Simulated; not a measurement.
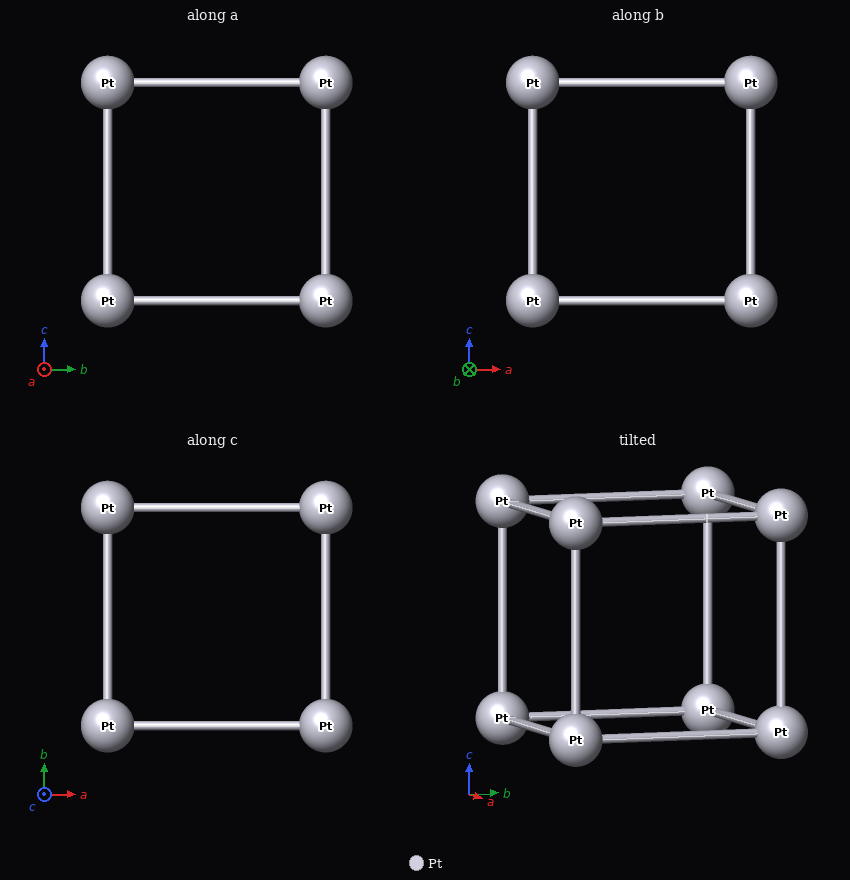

Structure drawing (ball-and-stick), viewed along the a axis, along the b axis, along the c axis and slightly off an axis. Lines trace the edges of the conventional unit cell.

Lattice parameters: a = 2.6046 Å, b = 2.6046 Å, c = 2.6046 Å, α = 90.000°, β = 90.000°, γ = 90.000°.

Set out the cell and atoms as a CIF with its space group and independent sites.

```cif
data_structure
_symmetry_space_group_name_H-M 'P m -3 m'
_symmetry_Int_Tables_number 221
_cell_length_a 2.6046
_cell_length_b 2.6046
_cell_length_c 2.6046
_cell_angle_alpha 90.000
_cell_angle_beta 90.000
_cell_angle_gamma 90.000
_cell_volume 17.67
loop_
_atom_site_label
_atom_site_type_symbol
_atom_site_symmetry_multiplicity
_atom_site_Wyckoff_symbol
_atom_site_fract_x
_atom_site_fract_y
_atom_site_fract_z
_atom_site_occupancy
Pt1 Pt 1 a 0.0000 0.0000 0.0000 1
```

Starting structure: a structure type filled with this element by a generator (whether the element takes this form wasn't checked). Earlier steps of the study may have refined or changed the cell and positions. An electronic-structure calculation with the program was run on it.

At this level of theory the cell isn't at rest (compressed, at 16 GPa), so its distances can differ from those at equilibrium, the more so the softer the solid.

Timing: the BLYP equation of state behind this took 1.2 s of wall time on 2 threads of Intel Xeon Platinum 8488C (Sapphire Rapids). The host was shared with other jobs. The program was a development build.
